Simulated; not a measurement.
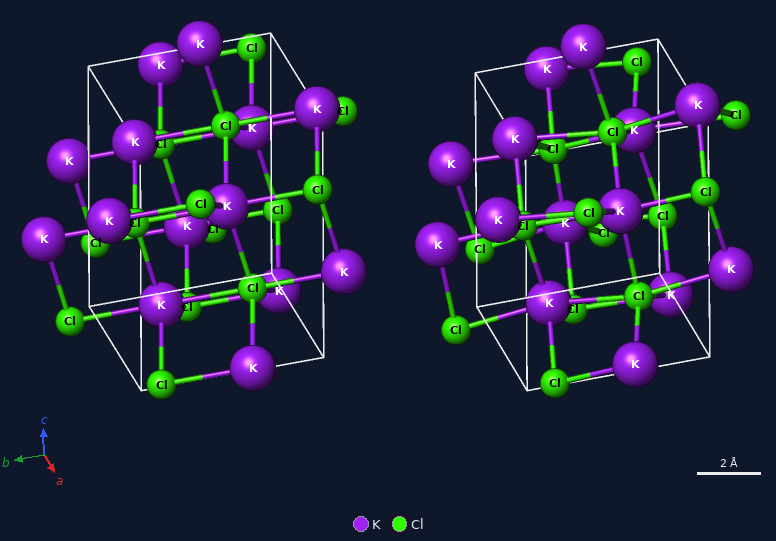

Two geometries of a crystal of KCl (built on the h-MgO (five-fold) type), drawn at one scale. One is the start of a relaxation, the other its converged end. A ball-and-stick model of the cell of the calculation, reduced to other axes, seen from a free direction. Lengths and directions refer to the drawn axes.

Method: DFT, PBEsol, plane waves, PAW. Set-up: plane-wave cutoff 420 eV; k-point mesh 4 × 4 × 4; occupations fermi dirac; smearing width 0.05 eV; no spin polarisation; cell and atoms relaxed; force threshold 0.01 eV/Å; at most 120 steps.

### Which of the two is the end point?

The left one is the relaxed one. Case: shaken. The energy falls by 78.6 meV per atom in 3 accepted moves (4 points after the start). The largest force component goes from 1.4 to 0.0019 eV/Å. Pressure: 1.41 GPa at the start and 0.00 GPa at the end. The SCF was repeated once at an unchanged geometry on a basis and grid sized afresh for the cell, which shifted the energy by less than 0.05 meV per atom at most. A K atom moves most relative to the cell: 0.38 Å roughly along [3 −1 −1]. By element the largest moves are K 0.38 Å, Cl 0.33 Å. The volume changes by +2.8 %, with a 5.263 → 5.305 Å (+0.8 %), b 6.218 → 6.189 Å (−0.5 %), c 8.952 → 9.168 Å (+2.4 %), α 89.6° → 90.0°, β 90.0° → 90.1°, γ 88.9° → 90.0°. Near-neighbour distances that change, for instance: Cl–K 3.587 → 3.059 Å, Cl–K 2.557 → 3.059 Å, Cl–K 2.703 → 3.060 Å, Cl–K 3.378 → 3.094 Å. Among the angles between lasting bonds that change: K–Cl–K 163.8° → 179.9°, Cl–K–Cl 163.8° → 179.9°, Cl–K–Cl 104.4° → 90.0°. Within 0.06 Å the space group is P1 at the start and P6_3/mmc at the end; at a tighter tolerance it can be lower. The run took 72 s on 2 threads of Arm Neoverse V2, on a shared host, peak memory 0.64 GiB.
